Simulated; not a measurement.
Single-point calculation of LaCu₂Si₂

System: LaCu₂Si₂ (I4/mmm, 5 atoms in the cell).
Method: DFT, PBE, plane waves, PAW, no spin polarisation.

The structure is a generated one, with these elements put on the sites of a known structure type; it need not be a known phase. Figures and captions count atoms from 1; the log counts them from 0 in places.

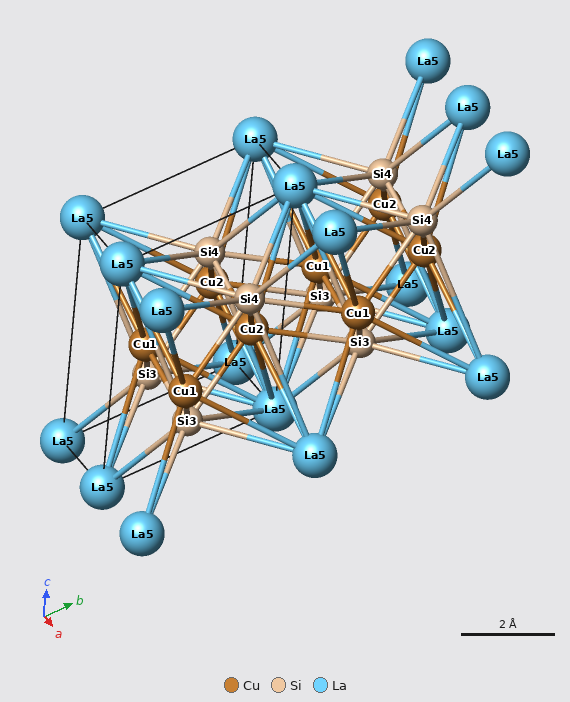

*The input geometry (ball-and-stick view of the cell of the calculation, repeated 2 × 2 × 1, seen slightly off an axis; atoms are numbered from 1 in the order of the input).*

Input
```yaml
crystal:
  lattice:
    - [0.0, 4.140673, 0.0]
    - [4.140673, 0.0, 0.0]
    - [2.070337, 2.070337, -5.128843]
  atoms:
    - { symbol: Cu, position: [0.75, 0.25, 0.5] }
    - { symbol: Cu, position: [0.25, 0.75, 0.5] }
    - { symbol: Si, position: [0.378, 0.378, 0.244] }
    - { symbol: Si, position: [0.622, 0.622, 0.756] }
    - { symbol: La, position: [0.0, 0.0, 0.0] }
  symmetry: { tolerance: 0.0003 }
kpoints:
  mp_grid: { grid: [5, 5, 5], shift: [0, 0, 0] }
magnetization:
  spin_polarized: false
scf:
  occupations: { method: fermi_dirac }
  convergence: { dr2_threshold: 1.0e-09 }
hamiltonian:
  pseudopotentials: { kind: paw }
  xc: pbe
basis:
  ecutwfc: 420
output:
  forces: true
  stress: true
  eigenvalues: true
  write_density: true
  write_potential: true
  elf: true
  volumetric_format: npy
```

Run on 1 thread of Arm Neoverse V2, 112 GiB of memory available, shared host.

Run as:
```bash
dft run input.yaml --threads 1 --pin off --max-ram 2560MiB --backend cpu --events-out ev --progress --plain --runs-dir out
```

The program's output
```
Warning: output.stress: scf.convergence.dr2_threshold = 1e-9 eV is looser than the 5e-10 eV advised for a printed stress (1e-10 eV for each atom of the cell: 5). What an SCF threshold leaves in a stress goes as its square root, and in the free energy as the threshold itself, and one threshold admits the most on a small cell: of the crystals measured, under no hybrid functional and no lock of the moments, on runs that ended without the residual-converged pass, on stresses that held no estimate of that error, the worst erred by over 100 MPa in a component at 1e-7 eV an atom and by under 5 at 1e-10. Set scf.convergence.dr2_threshold to 5e-10 eV or tighter. The threshold is an SCF's pass mark: one that does not reach it within its budget of iterations ends unconverged, or closes short of it on a stop that the run arms, and scf.convergence.dr2_threshold's page says what that costs each kind of run
Engine: dft, aarch64-unknown-linux-gnu
Pseudopotentials: kind: paw
Pseudopotential: Cu, paw, valence charge 19, recommended cutoff 420 eV (normal), Cu.paw
Pseudopotential: Si, paw, valence charge 4, recommended cutoff 420 eV (normal), Si.paw
Pseudopotential: La, paw, valence charge 11, recommended cutoff 420 eV (normal), La.paw
Functional definition: PBE
  parameter kappa = 0.804
  parameter beta = 0.06672455060314922
  exchange = pbe_x(kappa = kappa, mu = beta*pi^2/3)
  correlation = pbe_c(beta = beta)
Crystal: 5 atoms, lattice volume = 87.935 Å³
Basis set: ecut = 420 eV, 1677 PW (Γ), exchange–correlation on 60×60×80 points (8 copies of the dense FFT grid, shifted against one another)
Bands: 35, of which v1, the nominal top of the filled ones, is band 29 counted from 1 (28 counted from 0)
Symmetry: 16 space group operations
Space group: I4/mmm (ITA 139), of the structure as read, at distance tolerance 1.3e-3 Å
k-points: 18 of 125
Non-local potential: Cu, projectors of the file, l = 0: 3, l = 1: 2, l = 2: 3, l = 3: 1
Non-local potential: Si, projectors of the file, l = 0: 2, l = 1: 2, l = 2: 2
Non-local potential: La, projectors of the file, l = 0: 3, l = 1: 2, l = 2: 2, l = 3: 3
PAW form: soft (Blöchl's): semilocal exchange-correlation on the pseudo side does not see the compensation charge
PAW one-centre angular grid: Cu, 590 points (default); XC on 64 Gauss nodes
PAW one-centre angular grid: Si, 110 points (default); XC on 64 Gauss nodes
PAW one-centre angular grid: La, 590 points (default); XC on 64 Gauss nodes
Initial density: superposition of atomic densities (neutral atoms: chi_scale 0, normalization atom), corrected by the library's trained network
Initial wavefunctions: pseudopotential atomic-orbital guess
Functional: x = pbe(κ = 0.804, μ = 0.2195149727645171), c = pbe(β = 0.06672455060314922)
SCF iter   1: F=—  HF=-20775.016760 eV  |F-HF|=—  |Δ(HF+E_count)|=         —  Δρ=1.42e-3  dr2=1.45e-3  ethr=1.77e-3  ⟨swp⟩=5.5  Hψ=2478  notcnv=0
preconditioner: auto → Kerker (q_TF=auto, 2.538 Å⁻¹)  [metal: Δε(μ)=0.177 eV  Ē_g=7.581 eV  σ=0.100 eV  W_gap=0.41  n_scr=32 (ndim 8)  ℏωp=24.7 eV  f_vac=0.000  D(μ)=1.60/eV (n_scr^D=10)]
SCF iter   2: F=—  HF=-20775.016901 eV  |F-HF|=—  |Δ(HF+E_count)|=   1.41e-4  Δρ=9.01e-4  dr2=9.18e-4  ethr=2.55e-6  ⟨swp⟩=2.9  Hψ=1393  notcnv=0
SCF iter   3: F=—  HF=-20775.016861 eV  |F-HF|=—  |Δ(HF+E_count)|=   3.95e-5  Δρ=9.21e-4  dr2=5.04e-4  ethr=1.61e-6  ⟨swp⟩=2.0  Hψ=879  notcnv=0
SCF iter   4: F=—  HF=-20775.016779 eV  |F-HF|=—  |Δ(HF+E_count)|=   8.20e-5  Δρ=4.75e-4  dr2=1.29e-4  ethr=8.85e-7  ⟨swp⟩=2.0  Hψ=923  notcnv=0
SCF iter   5: F=—  HF=-20775.016765 eV  |F-HF|=—  |Δ(HF+E_count)|=   1.43e-5  Δρ=1.59e-4  dr2=1.96e-5  ethr=2.26e-7  ⟨swp⟩=2.2  Hψ=914  notcnv=0
SCF iter   6: F=—  HF=-20775.016742 eV  |F-HF|=—  |Δ(HF+E_count)|=   2.26e-5  Δρ=2.15e-5  dr2=5.63e-7  ethr=3.43e-8  ⟨swp⟩=2.0  Hψ=969  notcnv=0
SCF iter   7: F=—  HF=-20775.016739 eV  |F-HF|=—  |Δ(HF+E_count)|=   2.68e-6  Δρ=1.93e-5  dr2=2.31e-7  ethr=9.87e-10  ⟨swp⟩=2.2  Hψ=982  notcnv=0
SCF iter   8: F=—  HF=-20775.016739 eV  |F-HF|=—  |Δ(HF+E_count)|=   3.97e-8  Δρ=3.73e-6  dr2=9.42e-9  ethr=4.06e-10  ⟨swp⟩=2.0  Hψ=869  notcnv=0
SCF iter   9: F=-20775.016739 eV  HF=-20775.016739 eV  |F-HF|=1.78e-10  |Δ(HF+E_count)|=  1.93e-10  Δρ=6.41e-7  dr2=3.22e-10  ethr=1.75e-12  ⟨swp⟩=7.3  Hψ=4125  notcnv=0
SCF 1 converged in 9 iterations: F = -20775.016739 eV  dr2 = 3.22e-10
  greatest PAW one-centre occupation: 1.000 electrons in one spin orbital (limit 2), on the Cu atom at site 1 (counted from 0), in its partial waves of l = 0
```

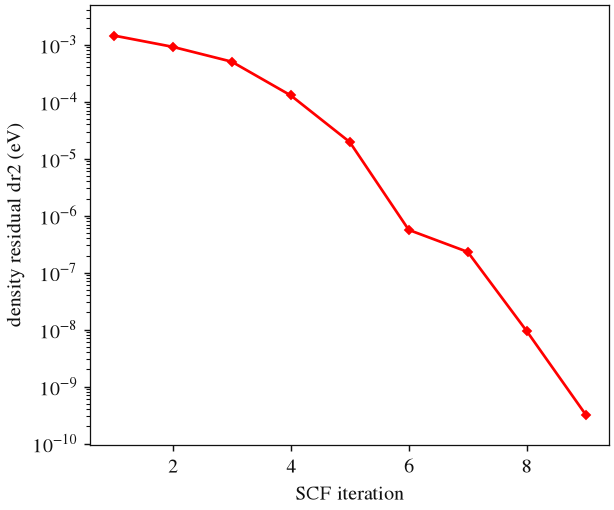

*Convergence of the self-consistent field: density residual dr2 against the SCF iteration.*

The residual falls at every step.

```
SCF converged after 9 iterations
Free energy (F): -20775.016739 eV
Harris-Foulkes:  -20775.016739 eV  (|F-HF|=1.78e-10)
Internal energy: -20774.963729 eV  (E = F + TS)
E sigma→0 (E₀):  -20774.990234 eV
Entropy (-TS):   -0.053010 eV (-10.602 meV/atom)
Fermi energy:    12.258424 eV
--- Per-component energies (eV) ---
  E_band       = -873.857202
  E_kinetic    = 872.390827
  E_local      = -11786.813701  (includes V_loc(G=0)·N_el)
  E_nonlocal   = 920.290671
  E_hartree    = 5279.713727
  E_xc         = -430.587500
  E_vxc        = -474.621407  (∫ρ·V_xc dr)
  E_paw        = -9763.259896  (= ΣΔE_a)
  E_vpaw       = -964.530343  (= ΣTr[D̂ρ^β])
  E_aug_tail   = 0.000555  (compensation charges beyond the density's cutoff)
  E_ewald      = -5866.698413
  E_smearing   = -0.053010  (= −TS)
  E_closure    = 0.000000  (closes the sum)
  Σ components = -20775.016739   (vs F -20775.016739, Δ=0.00e0)
--- Forces (eV/Å), atoms counted from 1 ---
  atom   1  Cu     0.00000000     0.00000000     0.00000000
  atom   2  Cu    -0.00000000     0.00000000     0.00000000
  atom   3  Si     0.00000000     0.00000000    -0.01097708
  atom   4  Si    -0.00000000    -0.00000000     0.01097708
  atom   5  La     0.00000000     0.00000000     0.00000000
  max |Σ_I F_I| component: 5.55e-17 eV/Å
--- Stress (GPa, compression-positive) ---
       -0.888800      -0.000000       0.000000
       -0.000000      -0.888800       0.000000
        0.000000       0.000000      -4.249286
  P = ⅓ Tr σ = -2.0090 GPa (-20.090 kbar)
--- Band table (eV; the first three rows and the last of 18) ---
  k-point 0: bands = ["-100.7043", "-100.7032", "-58.0878", "-58.0862", "-58.0595", "-58.0595", "-58.0499", "-58.0499", "-19.8332", "-3.7011", "-3.4941", "-3.4941", "2.0514", "5.7657", "6.7427", "8.4553", "8.4553", "8.5393", "9.1686", "9.1686", "9.2700", "9.3605", "9.5212", "9.5435", "9.9184", "10.6164", "10.6164", "11.5978", "12.9501", "12.9501", "13.6336", "14.8067", "14.9250", "14.9322", "14.9322"]
  k-point 1: bands = ["-100.7043", "-100.7032", "-58.0878", "-58.0862", "-58.0595", "-58.0595", "-58.0499", "-58.0499", "-19.8328", "-3.7365", "-3.4947", "-3.4947", "2.3143", "4.9654", "7.4152", "8.4091", "8.4091", "8.5437", "9.0087", "9.1386", "9.1386", "9.1534", "9.5447", "9.9184", "10.1620", "10.7434", "10.7434", "11.6704", "13.2175", "13.2175", "13.8556", "14.8121", "14.8411", "14.9092", "14.9092"]
  k-point 2: bands = ["-100.7043", "-100.7032", "-58.0879", "-58.0862", "-58.0595", "-58.0595", "-58.0499", "-58.0499", "-19.8321", "-3.7917", "-3.4956", "-3.4956", "2.9914", "3.9537", "7.7788", "8.3429", "8.3429", "8.5510", "8.7927", "8.9909", "9.0896", "9.0896", "9.5455", "9.9184", "10.9569", "10.9569", "11.5191", "11.7546", "13.8842", "13.8842", "14.2017", "14.2434", "14.6595", "14.6595", "14.6675"]
  k-point 17: bands = ["-100.7038", "-100.7037", "-58.0871", "-58.0869", "-58.0603", "-58.0594", "-58.0501", "-58.0492", "-19.7899", "-3.8407", "-3.8028", "-3.6065", "3.4896", "5.5600", "7.1698", "7.1732", "8.6904", "8.8873", "8.9423", "8.9808", "9.0125", "9.0912", "9.3065", "9.3662", "9.4831", "10.3410", "10.4997", "10.9053", "11.0489", "14.1154", "14.1652", "14.7018", "14.8026", "14.8688", "14.9362"]
```

File rho_z.tsv
```
# z_ang	rho[e/angstrom^3]
# format = dft-planar-average/11
# lattice	-0.000000000	4.140673000	0.000000202
# lattice	4.140673000	-0.000000000	0.000000202
# lattice	2.070336750	2.070336750	-5.128842798
# sites	5
# site	29	2.070336625	4.140673125	-2.564421197
# site	29	4.140673125	2.070336625	-2.564421197
# site	14	2.070336561	2.070336561	-1.251437490
# site	14	4.140673189	4.140673189	-3.877404904
# site	57	0.000000000	0.000000000	0.000000000
0.000000	4.283810e-1
0.147643	4.263082e-1
0.295286	4.195692e-1
0.442930	4.061537e-1
0.590573	3.825510e-1
0.738216	3.472884e-1
0.885859	3.046356e-1
1.033502	2.638314e-1
1.181145	2.332905e-1
1.328789	2.165096e-1
1.476432	2.123772e-1
1.624075	2.183526e-1
1.771718	2.331996e-1
1.919361	2.587130e-1
2.067005	3.107459e-1
2.214648	4.244316e-1
2.362291	6.668005e-1
2.509934	1.147485e0
2.657577	1.924069e0
2.805221	2.772994e0
2.952864	3.161278e0
3.100507	2.772994e0
3.248150	1.924069e0
3.395793	1.147485e0
3.543436	6.668005e-1
3.691080	4.244316e-1
3.838723	3.107459e-1
3.986366	2.587130e-1
4.134009	2.331996e-1
4.281652	2.183526e-1
4.429296	2.123772e-1
4.576939	2.165096e-1
4.724582	2.332905e-1
4.872225	2.638314e-1
5.019868	3.046356e-1
5.167512	3.472884e-1
5.315155	3.825510e-1
5.462798	4.061537e-1
5.610441	4.195692e-1
5.758084	4.263082e-1
```

File v_z.tsv
```
# z_ang	v_es[eV]	v_tot[eV]
# format = dft-planar-average/11
# xc	pbe
# density_cutoff_ev	1680
# datasets	Cu=:simpson_from_first_knot:soft	Si=:simpson_from_first_knot:soft	La=:simpson_from_first_knot:soft
# lattice	-0.000000000	4.140673000	0.000000202
# lattice	4.140673000	-0.000000000	0.000000202
# lattice	2.070336750	2.070336750	-5.128842798
# sites	5
# site	29	2.070336625	4.140673125	-2.564421197
# site	29	4.140673125	2.070336625	-2.564421197
# site	14	2.070336561	2.070336561	-1.251437490
# site	14	4.140673189	4.140673189	-3.877404904
# site	57	0.000000000	0.000000000	0.000000000
0.000000	4.141076e0	-6.941009e0
0.147643	4.073529e0	-7.000949e0
0.295286	3.963415e0	-7.082751e0
0.442930	3.990919e0	-7.002555e0
0.590573	4.169647e0	-6.699702e0
0.738216	4.446980e0	-6.235415e0
0.885859	4.805406e0	-5.730518e0
1.033502	5.169529e0	-5.274080e0
1.181145	5.456481e0	-4.899811e0
1.328789	5.732703e0	-4.541464e0
1.476432	6.121102e0	-4.102441e0
1.624075	6.642639e0	-3.554155e0
1.771718	7.245074e0	-2.973137e0
1.919361	7.685337e0	-2.632713e0
2.067005	7.557810e0	-2.949947e0
2.214648	6.686216e0	-4.164694e0
2.362291	5.219854e0	-6.088146e0
2.509934	3.577608e0	-8.188309e0
2.657577	2.241738e0	-9.934771e0
2.805221	1.423088e0	-1.104878e1
2.952864	1.149038e0	-1.142869e1
3.100507	1.423088e0	-1.104878e1
3.248150	2.241738e0	-9.934771e0
3.395793	3.577608e0	-8.188309e0
3.543436	5.219854e0	-6.088146e0
3.691080	6.686216e0	-4.164694e0
3.838723	7.557810e0	-2.949947e0
3.986366	7.685337e0	-2.632713e0
4.134009	7.245074e0	-2.973137e0
4.281652	6.642639e0	-3.554155e0
4.429296	6.121102e0	-4.102441e0
4.576939	5.732703e0	-4.541464e0
4.724582	5.456481e0	-4.899811e0
4.872225	5.169529e0	-5.274080e0
5.019868	4.805406e0	-5.730518e0
5.167512	4.446980e0	-6.235415e0
5.315155	4.169647e0	-6.699702e0
5.462798	3.990919e0	-7.002555e0
5.610441	3.963415e0	-7.082751e0
5.758084	4.073529e0	-7.000949e0
```

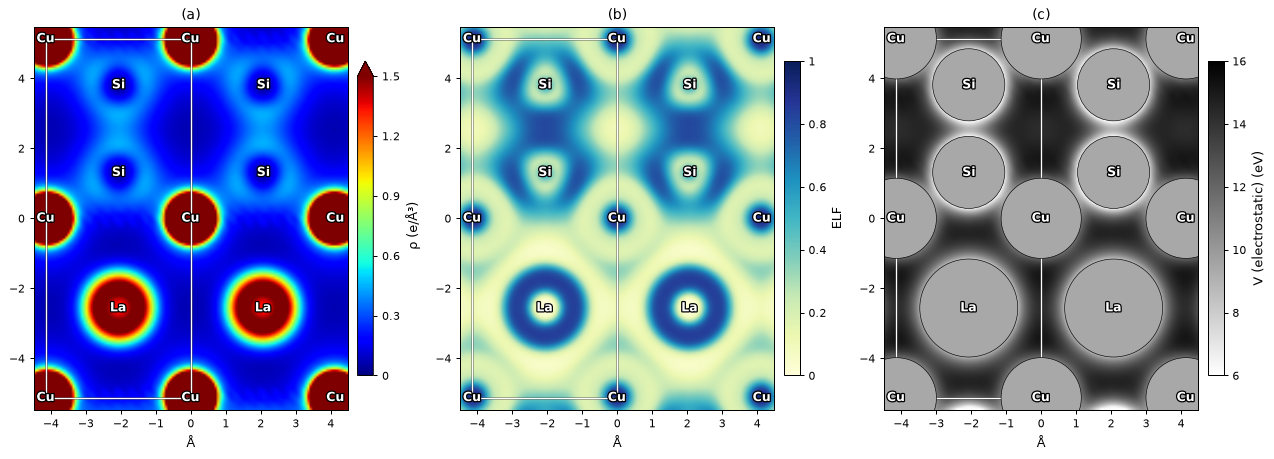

*(a) valence pseudo-density; (b) electron localisation function; (c) electrostatic potential (local pseudopotential plus Hartree) felt by an electron on the (010) plane of the conventional cell. Grey discs, where drawn, cover atomic cores.*

Atoms in the plane: Cu, Si and La. Cu–Si (2.45 Å): ρ at the midpoint is about 0.37 e/Å³; the ELF is about 0.50 at the midpoint. La–Cu (3.30 Å): the density is about 0.13 e/Å³ at the midpoint; the ELF is about 0.10 at the midpoint; no shared electron pair. Away from the nuclei the density in this plane falls to 0.07 e/Å³ at its lowest. The strong features right at Cu and La lie inside the PAW spheres (semicore, d or f shells) and say nothing about bonding. Outside the cores the potential energy rises away from the atoms and is highest about 1.7 Å from the nearest atoms; outside the discs it spans about 9 eV, and its zero is arbitrary. In a PAW calculation such maps are meaningful between the atoms, not at the nuclei.

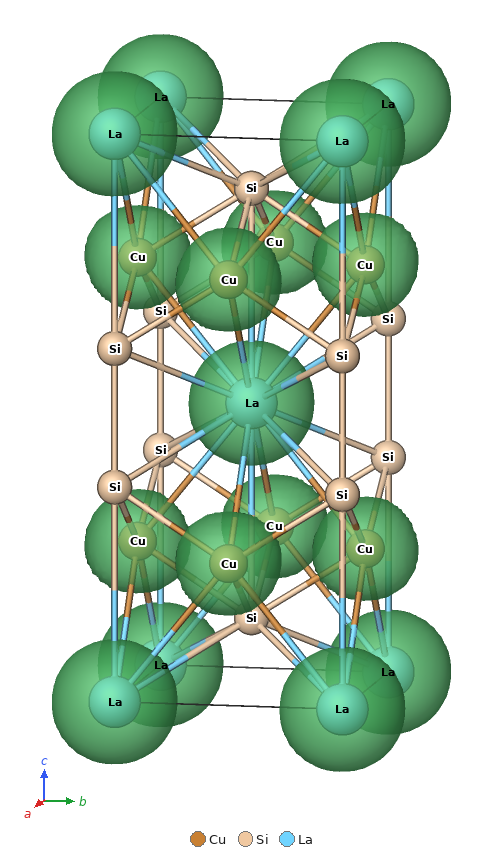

*Isosurface of the valence charge density (pseudo) at 0.5 e/Å³ (green), seen slightly off an axis. Sticks mark near contacts. The outline is the cell set on symmetry axes.*

At this value the density breaks into separate islands; it holds about 70 % of the electrons treated as valence (semicore included). It is pinched off along the Cu–Si (2.45 Å), Si–Si (2.50 Å), La–Si (3.18 Å) and La–Cu (3.30 Å) contacts. On the grid the lowest density along these lines, outside the cores, is 0.37 e/Å³ (Cu–Si, 2.45 Å), 0.42 e/Å³ (Si–Si, 2.50 Å), 0.17 e/Å³ (La–Si, 3.18 Å) and 0.13 e/Å³ (La–Cu, 3.30 Å).

Key numbers

| quantity | value |
| --- | --- |
| outcome | converged |
| space group (tolerance 0.01 Å) | I4/mmm (139) |
| electrons treated | 57 |
| free energy | −20775.0167 eV |
| Fermi energy | 12.258 eV |
| pressure | −2.01 GPa |
| largest force (length of the vector) | 0.011 eV/Å |
| wall time | 5.2 s |
| peak memory | 0.38 GiB |

Notes

Settings chosen away from the usual ones: scf.convergence.dr2_threshold set to 1e-09. The program warns: the SCF threshold is looser than advised for the printed stress.
